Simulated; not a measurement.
CrI$_{3}$

```
Cr I
1.0
     5.54924    0.00000    0.00000
     0.00000    5.54924    0.00000
     0.00000    0.00000    5.54924
Cr I
1 3
Cartesian
  0.0000 0.0000 0.0000
  2.7746 0.0000 0.0000
  0.0000 0.0000 2.7746
  0.0000 2.7746 0.0000
```

Space group Pm-3m; started from the ReO3 prototype, which need not be the ambient phase; spin-polarised.

The calculation used DFT HSE06, scalar-relativistic, plane waves, PAW.

The density is the valence pseudo-density of a PAW calculation; it isn't the true density close to the nuclei.

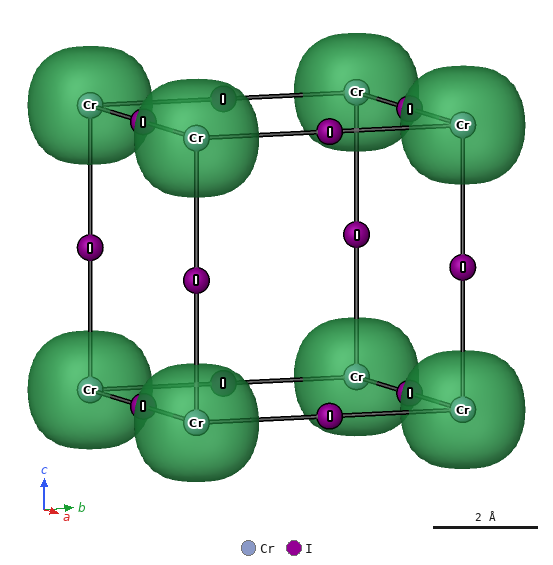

Figure 1. Isosurface of the spin density at +0.06 e/Å³ (green), seen slightly off an axis. Sticks mark near contacts.

Which atoms carry the moments, and with what signs?

Answer. The largest spin moments sit on Cr: +3.6 μB in one cell of 4 atoms, with smaller moments on other sites: I (up to −0.11 μB): parallel main moments, as they must be, since the calculation's own cell holds one magnetic site. The cell of the calculation (4 atoms) carries 3.4 μB of net spin moment.

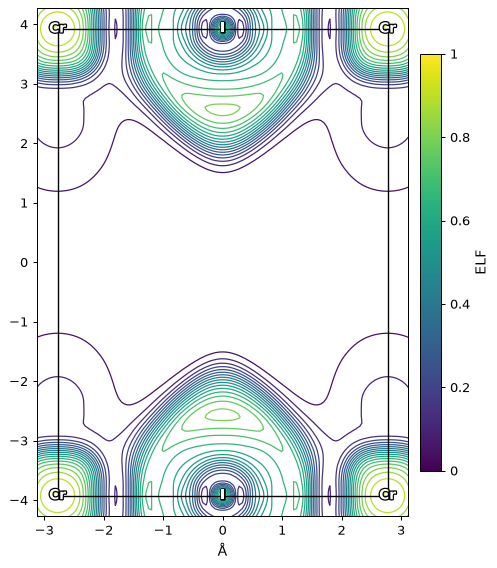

Figure 2. ELF on the (101) plane of the conventional cell.

Read the bonding off the picture.

Answer. Atoms in the plane: Cr and I.
Cr–I (2.77 Å): the ELF peaks at about 0.70 in the valence shell of I, 1.2 Å from its nucleus, and is about 0.60 at the midpoint.
The features right at Cr lie inside the PAW spheres, where the map follows smoothed inner orbitals and isn't to be read closely.

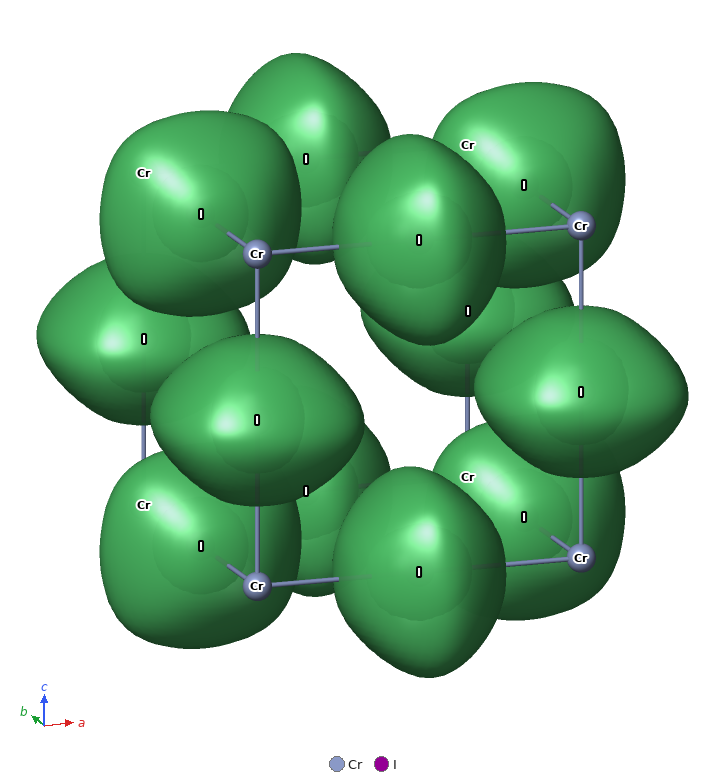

Figure 3. Isosurface of the electron localisation function at 0.6 (green), seen slightly off an axis. Only the valence region is drawn (cores and ρ < 0.01 e/Å³ removed). Sticks mark near contacts.

Describe the localisation domains.

Answer. At this value the surface marks out three regions wrapped around I (the valence shell of each), counted in one cell of 4 atoms. Regions shared between cells count once.

Does the calculation give a band gap?

Answer. It has no gap at the Fermi level in this calculation; for some compounds with open d or f shells that is a failure of the functional, or of the magnetic order tried, and not a property.

The HSE06 single point behind this (4 atoms in its input) took 3.2 min (wall time) on 2 threads of Arm Neoverse V2, with a peak memory of 1.8 GiB. Launch command: `dft run input.yaml --threads 2 --pin off --max-ram 2662MiB --backend cpu --events-out ev --progress --plain --runs-dir out`. The host was shared with other jobs. The program was a development build.
